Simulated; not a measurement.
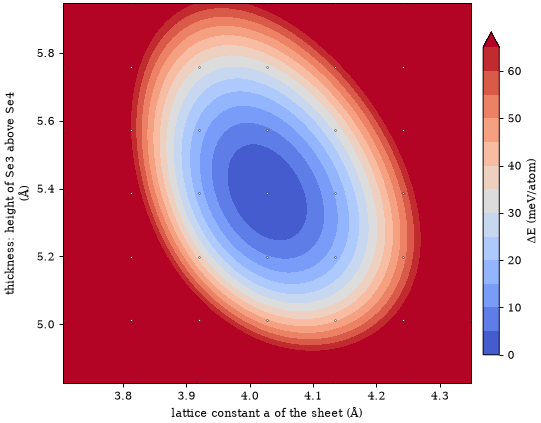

A two-dimensional sheet of InSe of the M2X2 type (4 atoms in the cell). The lattice constant and the thickness of a sheet are varied, nothing relaxed. Coordinates scanned: (1) lattice constant a of the sheet (both vectors scaled alike); (2) thickness: height of Se3 above Se4, all heights scaled alike. Grid: 7 × 7 points. Points are written as (first, second). Energies are in meV/atom, from the lowest grid point. Theory: DFT PBE+D3(BJ), scalar-relativistic, plane waves, PAW. Settings: cutoff 420 eV, k-mesh 9×9×1, gaussian smearing 0.02 eV, no spin polarisation.

In the figure: filled contours, dots at the grid points, one colour for all values above the top of the scale. Between grid points the surface is interpolated.

Estimate the position of the minimum and the force constants in these coordinates.

Answer. The interpolated minimum is at the first coordinate ≈ 4.027 Å, the second coordinate ≈ 5.386 Å. The curvatures there are about 11 eV/Å² and 2.2 eV/Å², with a cross term of about 1.6 eV/Å² (per cell of 4 atoms). Round the minimum the valley is somewhat tilted: raising the first coordinate shifts the best value of the second coordinate downwards (coupling k₁₂/√(k₁₁k₂₂) about 0.3).

PAW datasets: the set soft_1.

Time and hardware: the run behind this (4 atoms in its input) needed 18 min of wall time on 2 threads of Arm Neoverse N1. Launch command: `dft run input.yaml --threads 2 --pin off --max-ram 6144MiB --backend cpu --events-out ev --progress --plain --runs-dir out`. The host was shared with other jobs. The program was a development build.
